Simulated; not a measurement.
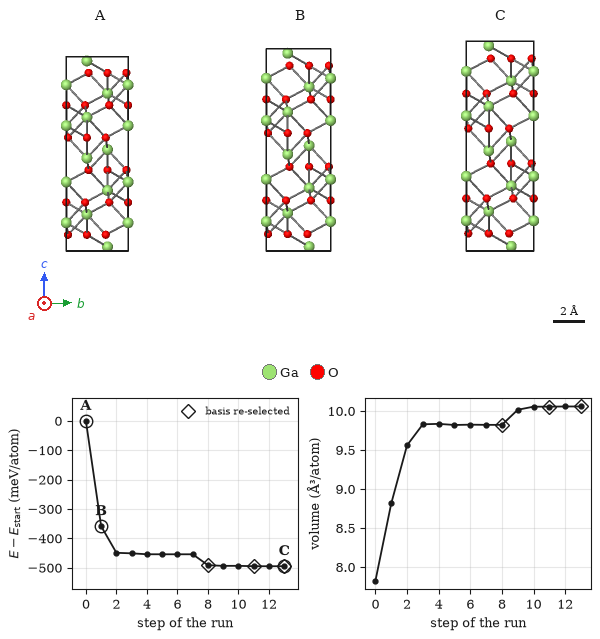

Frames of a relaxation of a crystal of Ga$_{2}$O$_{3}$ (built on the corundum type), marked on the history of the run. Style: ball-and-stick. Shown: the conventional cell (3 times the calculation's cell), along the a axis. Lengths and directions refer to the drawn axes.

All numbers below come from DFT, PBE, plane waves, PAW. Settings: plane-wave cutoff 420 eV; k-point mesh 6 × 6 × 6; occupations fermi dirac; smearing width 0.02 eV; no spin polarisation; cell and atoms relaxed; force threshold 0.005 eV/Å.

Describe the path.

Over 10 accepted moves (13 points after the start) the energy falls by 494 meV per atom. Largest force component: 0.17 eV/Å at the start, 0.00036 eV/Å at the end. The pressure goes from 88.67 to 0.00 GPa. At 3 points the geometry stayed and the basis and grid were re-selected for the new cell (energy shift of 37.1 meV per atom at most each time). The largest moves relative to the cell, 0.011 Å, are those of Ga atoms. By element the largest moves are Ga 0.011 Å, O 0.009 Å. The volume changes by +28.5 %, with a = b 4.637 → 5.058 Å (+9.1 %), c 12.611 → 13.623 Å (+8.0 %). Near-neighbour distances that change, for instance: Ga–O 1.937 → 2.105 Å, Ga–O 1.793 → 1.952 Å. The space group stays R-3c (No. 167). Energy changes below include the shifts from bases selected anew. From step 0 to 1: volume +12.7 %, energy −358 meV per atom. From step 1 to 13: Ga atoms move most (0.02 Å), volume +14.1 %, energy −136 meV per atom.

Timing: the PBE relaxation behind this (10 atoms in its input) took 15 s (wall time) on 4 threads of Intel Xeon 6975P-C (Granite Rapids), with a peak memory of 0.61 GiB. Launch command: `dft run input.yaml --threads 4 --pin off --max-ram 7372MiB --backend cpu --events-out ev --progress --plain --runs-dir out`. The host was shared, and the program was a development build.
